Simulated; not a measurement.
```cif
data_structure
_symmetry_space_group_name_H-M 'P 1'
_symmetry_Int_Tables_number 1
_cell_length_a 7.7232
_cell_length_b 7.7232
_cell_length_c 7.7232
_cell_angle_alpha 90.000
_cell_angle_beta 90.000
_cell_angle_gamma 90.000
_cell_volume 460.67
loop_
_atom_site_label
_atom_site_type_symbol
_atom_site_fract_x
_atom_site_fract_y
_atom_site_fract_z
_atom_site_occupancy
Th1 Th 0.25000 0.25000 0.25000 1
Th2 Th 0.75000 0.75000 0.25000 1
Th3 Th 0.75000 0.25000 0.75000 1
Th4 Th 0.25000 0.75000 0.75000 1
Th5 Th 0.00000 0.00000 0.00000 1
Th6 Th 0.50000 0.50000 0.00000 1
Th7 Th 0.50000 0.00000 0.50000 1
Th8 Th 0.00000 0.50000 0.50000 1
Os1 Os 0.62500 0.12500 0.12500 1
Os2 Os 0.12500 0.62500 0.12500 1
Os3 Os 0.12500 0.12500 0.62500 1
Os4 Os 0.62500 0.62500 0.62500 1
Os5 Os 0.62500 0.37500 0.37500 1
Os6 Os 0.12500 0.87500 0.37500 1
Os7 Os 0.12500 0.37500 0.87500 1
Os8 Os 0.62500 0.87500 0.87500 1
Os9 Os 0.87500 0.12500 0.37500 1
Os10 Os 0.37500 0.62500 0.37500 1
Os11 Os 0.37500 0.12500 0.87500 1
Os12 Os 0.87500 0.62500 0.87500 1
Os13 Os 0.87500 0.37500 0.12500 1
Os14 Os 0.37500 0.87500 0.12500 1
Os15 Os 0.37500 0.37500 0.62500 1
Os16 Os 0.87500 0.87500 0.62500 1
```

Space group Fd-3m; started from the MgCu2 prototype; computed pressure about −2 GPa in this cell; computed without spin polarisation.

These are results of an electronic-structure code, DFT r2SCAN, scalar-relativistic, plane waves, PAW, not measurements.

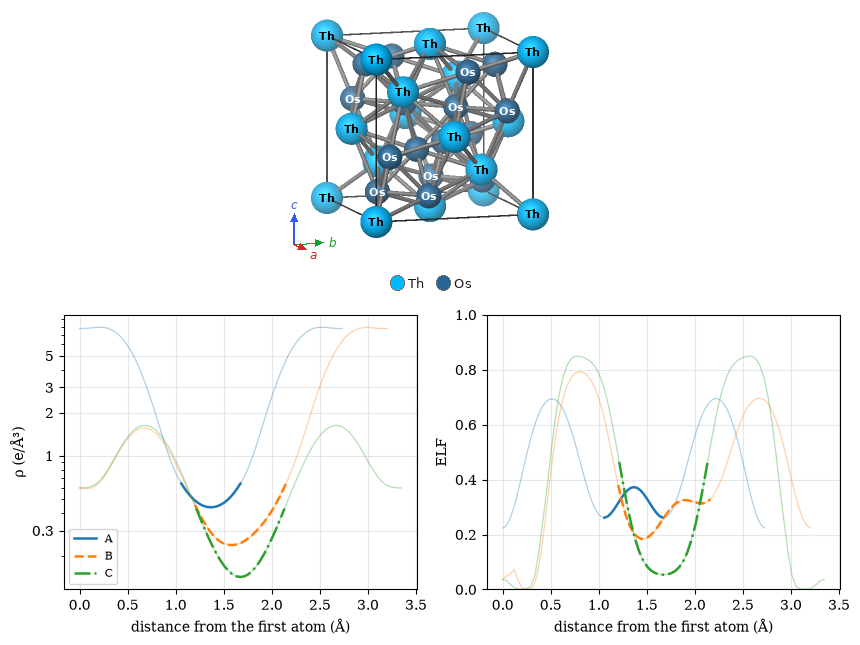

ThOs₂. Valence electron density and electron localisation function along straight lines between neighbouring atoms. Thin, pale parts lie inside the atomic spheres. The structure is drawn too.

The density is the valence pseudo-density of a PAW calculation; it isn't the true density close to the nuclei.

**Which curve belongs to which contact (Os–Os, Th–Os and Th–Th)? The first atom named is at distance zero.**

Curve A: Os–Os (2.73 Å): the density is about 0.44 e/Å³ at the midpoint; the ELF is about 0.35 at the midpoint. Curve B: Th–Os (3.20 Å): the density is about 0.24 e/Å³ at the midpoint; the ELF is about 0.20 at the midpoint: no localised pair shows between them. Curve C: Th–Th (3.34 Å): ρ is about 0.14 e/Å³ halfway; the ELF is about 0.05 at the midpoint: no shared electron pair shows on this line.

Cost: the r2SCAN single point behind this (6 atoms in its input) needed 10 s of wall time on 4 threads of Arm Neoverse V1, with a peak memory of 0.84 GiB. Launch command: `dft run input.yaml --threads 4 --pin off --max-ram 8192MiB --backend cpu --events-out ev --progress --plain --runs-dir out`. The host was shared with other jobs. The program was a development build.
